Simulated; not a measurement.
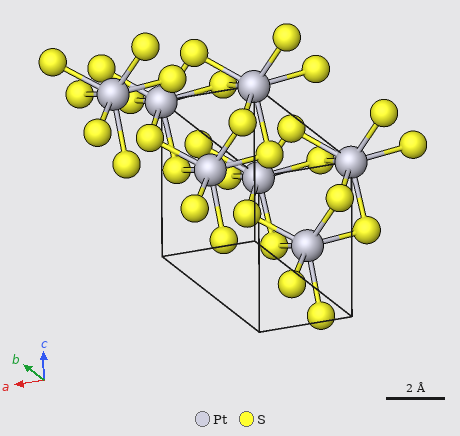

A crystal of PtS$_{2}$ (built on the MoS2-160 type type), before the relaxation. A ball-and-stick model of the cell of the calculation, reduced to other axes, repeated 1 × 2 × 1 with one cell outlined, seen from a free direction. Lengths and directions refer to the drawn axes.

Case: shaken.

Computed with DFT, PBEsol, plane waves, PAW.

Input file:
```yaml
crystal:
  lattice:
    - [1.7232531509, 1.002830354, 4.9414960362]
    - [-1.7327710456, 0.9965792042, 4.9460984858]
    - [-0.0203452037, -4.0095890421, 9.8897746215]
  atoms:
    - { symbol: Pt, position: [1.0208254027, 0.9709917136, 0.5026028832] }
    - { symbol: S, position: [0.4428999378, 0.425435723, 0.2098737888] }
    - { symbol: S, position: [0.2528954354, 0.2486115815, 0.112926935] }
    - { symbol: Pt, position: [1.0075732792, 1.0061534234, 0.9890201796] }
    - { symbol: S, position: [0.4392323213, 0.4278514784, 0.7105851861] }
    - { symbol: S, position: [0.2771976225, 0.2232083051, 0.6091542635] }
kpoints:
  mp_grid: { grid: [6, 6, 4] }
hamiltonian:
  xc: pbesol
scf:
  occupations: { method: fermi_dirac, width: 0.05 }
relax:
  f_tol: 0.01
  cell: {}
  max_steps: 120
```

Launched with:
```bash
dft run input.yaml --threads 2 --pin off --max-ram 2211MiB --backend cpu --events-out ev --progress --plain --runs-dir out
```

Question: Where does the relaxation end?

Answer: S5 moves most relative to the cell: 1.24 Å along [3 −1 0]. By element the largest moves are S 1.24 Å, Pt 0.62 Å. The drawn cell changes as follows: a 3.456 → 3.684 Å (+6.6 %), b 5.329 → 5.359 Å (+0.6 %), c 6.009 → 5.970 Å (−0.6 %), α 79.1° → 83.5°, β 89.8° → 90.7°, γ 71.2° → 69.0°; the volume changes by +6.3 %. Some distances before and after: Pt1–S5 2.498 → 4.208 Å, S2–S6 2.901 → 4.059 Å, Pt4–S5 2.455 → 3.499 Å, Pt1–Pt4 3.498 → 2.665 Å. Near contacts open: Pt1–S5 (2.50 → 4.21 Å), Pt4–S5 (2.45 → 3.50 Å). Bond angles that change, for instance: S5–Pt1–S6 133.7° → 93.8°, S3–Pt1–S5 132.9° → 169.6°, S2–Pt4–S6 129.7° → 99.5°. The space group stays P1 (No. 1). After 27 accepted moves (31 points after the start) the energy has fallen by 194 meV per atom. The largest force component goes from 0.19 to 0.0079 eV/Å. The pressure goes from −0.18 to 0.02 GPa. The line search rejected the trial steps at points 15, 22, 24 of the run, counted from 0. At 1 point the geometry stayed and the basis and grid were re-selected for the new cell (energy shift of 0.3 meV per atom at most each time).

History of the run:

```json
{"step": "0", "E − E(0), meV/atom": "0.00", "largest force component, eV/Å": "0.1917", "pressure, GPa": "-0.18", "volume, Å³/atom": "17.113", "note": ""}
{"step": "1", "E − E(0), meV/atom": "-1.71", "largest force component, eV/Å": "0.1093", "pressure, GPa": "0.07", "volume, Å³/atom": "17.083", "note": ""}
{"step": "2", "E − E(0), meV/atom": "-2.30", "largest force component, eV/Å": "0.0474", "pressure, GPa": "-0.05", "volume, Å³/atom": "17.098", "note": ""}
{"step": "3", "E − E(0), meV/atom": "-2.36", "largest force component, eV/Å": "0.0456", "pressure, GPa": "0.22", "volume, Å³/atom": "17.050", "note": ""}
{"step": "4", "E − E(0), meV/atom": "-2.75", "largest force component, eV/Å": "0.0166", "pressure, GPa": "0.15", "volume, Å³/atom": "17.079", "note": ""}
{"step": "5", "E − E(0), meV/atom": "-2.78", "largest force component, eV/Å": "0.0206", "pressure, GPa": "-0.21", "volume, Å³/atom": "17.117", "note": ""}
{"step": "6", "E − E(0), meV/atom": "-2.83", "largest force component, eV/Å": "0.0172", "pressure, GPa": "0.00", "volume, Å³/atom": "17.095", "note": ""}
{"step": "7", "E − E(0), meV/atom": "-2.86", "largest force component, eV/Å": "0.0116", "pressure, GPa": "0.07", "volume, Å³/atom": "17.086", "note": ""}
{"step": "8", "E − E(0), meV/atom": "-2.88", "largest force component, eV/Å": "0.0096", "pressure, GPa": "0.08", "volume, Å³/atom": "17.088", "note": ""}
{"step": "9", "E − E(0), meV/atom": "-2.90", "largest force component, eV/Å": "0.0088", "pressure, GPa": "0.02", "volume, Å³/atom": "17.108", "note": ""}
{"step": "10", "E − E(0), meV/atom": "-2.93", "largest force component, eV/Å": "0.0171", "pressure, GPa": "-0.07", "volume, Å³/atom": "17.139", "note": ""}
{"step": "11", "E − E(0), meV/atom": "-3.00", "largest force component, eV/Å": "0.0365", "pressure, GPa": "-0.18", "volume, Å³/atom": "17.180", "note": ""}
{"step": "12", "E − E(0), meV/atom": "-6.46", "largest force component, eV/Å": "0.2826", "pressure, GPa": "-0.46", "volume, Å³/atom": "17.450", "note": ""}
{"step": "13", "E − E(0), meV/atom": "-22.33", "largest force component, eV/Å": "0.6233", "pressure, GPa": "-0.94", "volume, Å³/atom": "17.760", "note": ""}
{"step": "14", "E − E(0), meV/atom": "-56.65", "largest force component, eV/Å": "0.5388", "pressure, GPa": "-1.37", "volume, Å³/atom": "17.997", "note": ""}
{"step": "16", "E − E(0), meV/atom": "-77.21", "largest force component, eV/Å": "0.4412", "pressure, GPa": "-0.08", "volume, Å³/atom": "17.843", "note": ""}
{"step": "17", "E − E(0), meV/atom": "-89.66", "largest force component, eV/Å": "0.3604", "pressure, GPa": "1.02", "volume, Å³/atom": "17.767", "note": ""}
{"step": "18", "E − E(0), meV/atom": "-111.36", "largest force component, eV/Å": "0.5489", "pressure, GPa": "1.00", "volume, Å³/atom": "17.859", "note": ""}
{"step": "19", "E − E(0), meV/atom": "-141.61", "largest force component, eV/Å": "0.4813", "pressure, GPa": "0.10", "volume, Å³/atom": "17.964", "note": ""}
{"step": "20", "E − E(0), meV/atom": "-172.76", "largest force component, eV/Å": "0.4745", "pressure, GPa": "-0.60", "volume, Å³/atom": "18.040", "note": ""}
{"step": "21", "E − E(0), meV/atom": "-181.83", "largest force component, eV/Å": "0.3424", "pressure, GPa": "-0.46", "volume, Å³/atom": "18.141", "note": ""}
{"step": "22", "E − E(0), meV/atom": "-162.95", "largest force component, eV/Å": "0.6855", "pressure, GPa": "0.59", "volume, Å³/atom": "17.825", "note": "rejected"}
{"step": "23", "E − E(0), meV/atom": "-189.20", "largest force component, eV/Å": "0.2955", "pressure, GPa": "0.29", "volume, Å³/atom": "17.981", "note": ""}
{"step": "24", "E − E(0), meV/atom": "-186.49", "largest force component, eV/Å": "0.4067", "pressure, GPa": "-0.58", "volume, Å³/atom": "18.099", "note": "rejected"}
{"step": "25", "E − E(0), meV/atom": "-192.41", "largest force component, eV/Å": "0.0754", "pressure, GPa": "-0.05", "volume, Å³/atom": "18.071", "note": ""}
{"step": "27", "E − E(0), meV/atom": "-193.62", "largest force component, eV/Å": "0.0825", "pressure, GPa": "0.36", "volume, Å³/atom": "18.124", "note": ""}
{"step": "28", "E − E(0), meV/atom": "-193.71", "largest force component, eV/Å": "0.0583", "pressure, GPa": "-0.04", "volume, Å³/atom": "18.224", "note": ""}
{"step": "29", "E − E(0), meV/atom": "-193.85", "largest force component, eV/Å": "0.0177", "pressure, GPa": "0.01", "volume, Å³/atom": "18.199", "note": ""}
{"step": "30", "E − E(0), meV/atom": "-193.87", "largest force component, eV/Å": "0.0077", "pressure, GPa": "0.00", "volume, Å³/atom": "18.198", "note": ""}
{"step": "31", "E − E(0), meV/atom": "-194.20", "largest force component, eV/Å": "0.0079", "pressure, GPa": "0.02", "volume, Å³/atom": "18.198", "note": "same geometry, new basis"}
```

Final geometry:

```
CELL_PARAMETERS angstrom
1.88066 0.80113 4.95395
-1.80325 0.82270 4.92255
0.11449 -4.34240 10.09823
ATOMIC_POSITIONS crystal
Pt 0.22116 0.89732 0.44444
S 0.50658 0.46954 0.12262
S 0.22820 0.14105 0.14721
Pt 0.94162 0.87917 0.05443
S 0.18097 0.79094 0.70826
S 0.36210 0.12424 0.65720
```

After the run, drawn alike:

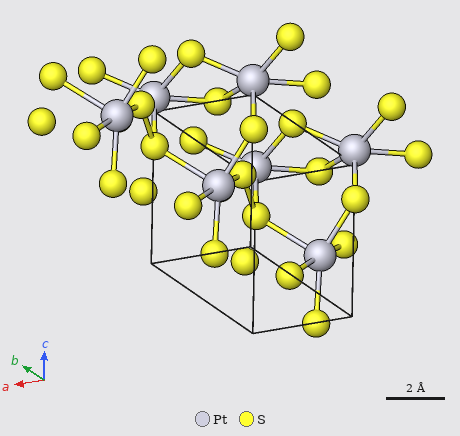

The PBEsol relaxation behind this (6 atoms in its input) needed 10 min on 2 threads of Intel Xeon at 2.5 GHz (Skylake/Cascade Lake), with a peak memory of 0.54 GiB. The host was shared with other jobs. The program was a development build.
